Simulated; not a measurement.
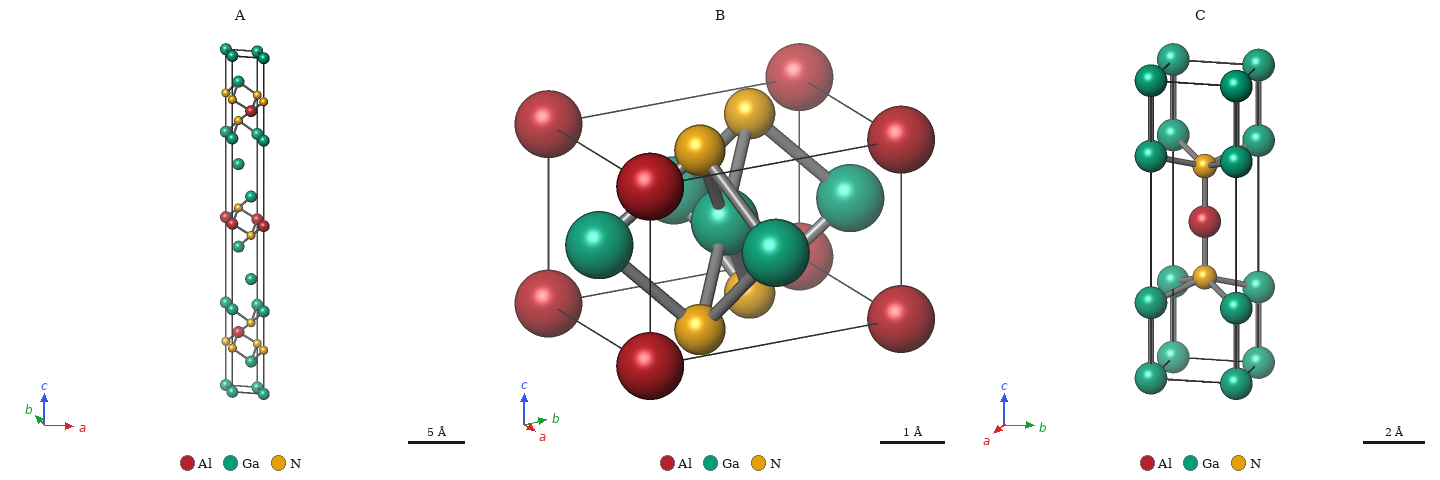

Three structures of AlGa₃N₂, each relaxed to rest (conventional cells in solid outline, small ones repeated, each panel with its own scale). Method: DFT PBE, scalar-relativistic, plane waves, PAW, without spin polarisation.

Give the type and space group of each panel.

A: 18 atoms a cell on a rhombohedral (trigonal R) lattice, R-3m; B: CeCo₃B₂ type, P6/mmm; C: 6 atoms a cell on a primitive tetragonal lattice, P4/mmm.

Rank them by energy, lowest first.

A, then C (+355 meV/atom) and B (+758 meV/atom), energies at zero smearing.

Collect the results in a table.

| panel | structure | E − E(lowest) (meV/atom) | volume (Å³/atom) | gap (eV) |
| --- | --- | --- | --- | --- |
| A | R-3m | 0 | 13.2 | metal |
| C | P4/mmm | 355 | 14.1 | metal |
| B | P6/mmm | 758 | 13.5 | metal |

Some of these may be structure types tried for this composition rather than known phases, and the most stable form need not be among them. Gaps are taken on the k-mesh, the band path or extra points of each run.

Run times: 3 timed runs behind this (PBE cell relaxation; inputs of 6 atoms) took 80 s to 2.5 min of wall time each, on one thread of Arm Neoverse V2. The hosts were shared, so the times are rough. The program was a development build.
